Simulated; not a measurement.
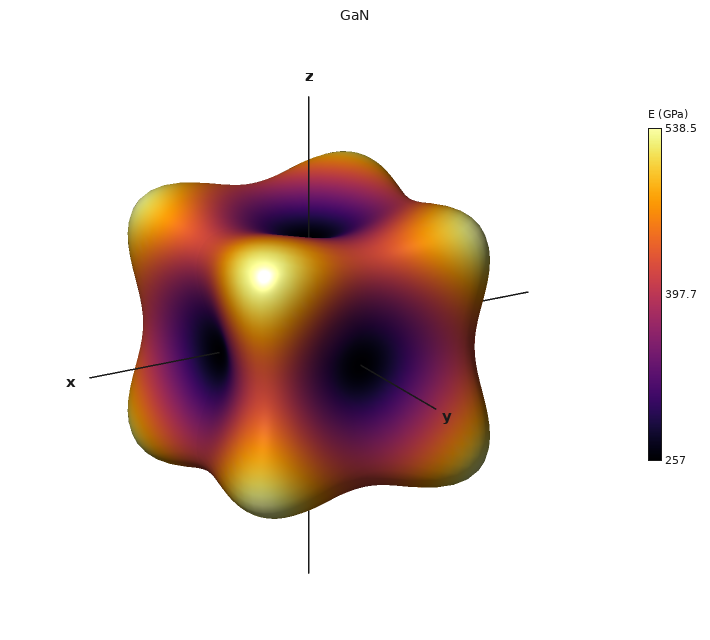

Method: elastic stress-strain coefficients at zero temperature from small strains of the given cell, Voigt order xx yy zz yz xz xy, Cartesian axes of the cell vectors; plane waves with PAW datasets, Γ-centred k mesh. Level: HSE06, no spin polarisation.

wave cutoff 420 eV; k mesh 8×8×8; occupations fixed; ions relaxed; strain amplitude 0.002.

Structure:
```yaml
crystal:
  lattice:
    - [0.00000, 2.10440, 2.10440]
    - [2.10440, 0.00000, 2.10440]
    - [2.10440, 2.10440, 0.00000]
  atoms:
    - { symbol: Ga, position: [0.00000, 0.00000, 0.00000] }
    - { symbol: N, position: [0.50000, 0.50000, 0.50000] }
```

Young's modulus as a surface whose radius and colour give its value in each direction for GaN, space group Fm-3m (No. 225) (cell built by us, not taken from a database).

Over all directions E runs from 257 to 538 GPa, a ratio of 2.1. E is 257 GPa along x, y and z alike, and 538 GPa along the body diagonal x + y + z. The Hill averages are K = 250 GPa and G = 165 GPa, Poisson's ratio 0.23; K/G = 1.52.

Caveats: coarse k mesh.

Input of the run:
```
crystal:
  lattice:
    - [0.0, 2.1044, 2.1044]
    - [2.1044, 0.0, 2.1044]
    - [2.1044, 2.1044, 0.0]
  atoms:
    - { symbol: Ga, position: [0.0, 0.0, 0.0] }
    - { symbol: "N", position: [0.5, 0.5, 0.5] }
basis:
  ecutwfc: 420
kpoints:
  mp_grid: { grid: [8, 8, 8] }
hamiltonian:
  xc: hse06
scf:
  occupations: { method: fixed }
output:
  forces: true
  stress: true
  eigenvalues: true
elastic:
  mode: relaxed_ion
  stencil: two_point
```

Run as:
```bash
dft run input.yaml --threads 4 --pin off --max-ram 12288MiB --backend cpu --events-out ev --progress --plain --runs-dir out
```

Cost: the HSE06 elastic-constant run behind this (2 atoms in its input) took 71 s (wall time) on 4 threads of Arm Neoverse V1, with a peak memory of 1.4 GiB. The host was shared, and the program was a development build.
